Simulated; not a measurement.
Input

```
crystal:
  lattice:
    - [4.053652, 0.0, 0.0]
    - [-2.026826, 3.510571, 0.0]
    - [-2.026826, 1.17019, 7.48353]
  atoms:
    - { symbol: Gd, position: [0.5, 0.5, 0.5], spin: 6.98 }
    - { symbol: K, position: [0.0, 0.0, 0.0] }
    - { symbol: S, position: [0.23369, 0.76631, 0.70107] }
    - { symbol: S, position: [0.76631, 0.23369, 0.29893] }
kpoints:
  mp_grid: { grid: [3, 3, 3], shift: [0, 0, 0] }
magnetization:
  spin_polarized: true
scf:
  occupations: { method: fermi_dirac }
hamiltonian:
  pseudopotentials: { kind: paw }
  xc: hse06
basis:
  ecutwfc: 420
  fft_grid_basis: typed
output:
  forces: true
  stress: true
  eigenvalues: true
  bader: true
  populations: true
  elf: true
  write_potential: true
  volumetric_format: npy
  dos:
    e_range: [-12, 8]
    de: 0.05
    projected: { site_lists: { Gd: [Gd], K: [K], S: [S] } }
```

Below, planes, directions and counts refer to the conventional cell (a = 4.05 Å, b = 4.05 Å, c = 22.45 Å, α = 90.00°, β = 90.00°, γ = 120.00°).

Space group R-3m; built by placing these elements on a known structure type; site moments Gd: +7.0 μB (×3) in one cell of 12 atoms (parallel main moments, as the calculation's own cell holds one site of this kind); spin-polarised.

Level of theory: DFT, PAW plane waves, HSE06.

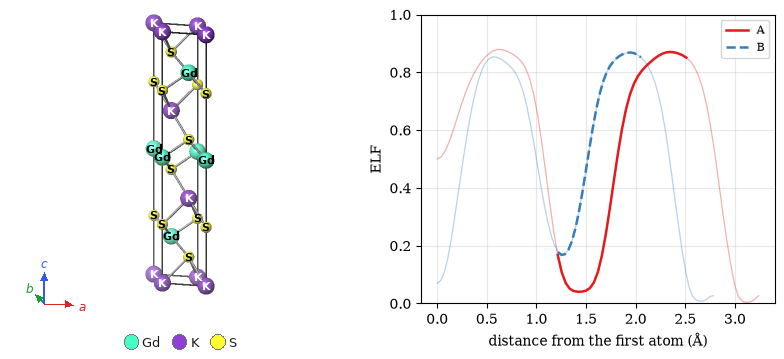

KGdS2. ELF along straight lines between neighbouring atoms. Thin, pale parts lie inside the atomic spheres. The structure is drawn too.

Core electrons are frozen (PAW), and the valence fields are smoothed inside the atomic spheres.

Question: Which curve belongs to which contact (Gd–S and K–S)? The first atom named is at distance zero.

Answer: Curve A: K–S (3.24 Å): the ELF peaks at about 0.85 in the valence shell of S, 0.9 Å from its nucleus, and drops to about 0.05 between the two atoms; a largely ionic contact. Curve B: Gd–S (2.78 Å): the ELF peaks at about 0.85 in the valence shell of S, 0.8 Å from its nucleus, and is about 0.25 at the midpoint (no localised pair shows between them).

The run behind this (4 atoms in its input) took 35 s of wall time on 2 threads (processor not recorded). The program was a development build.
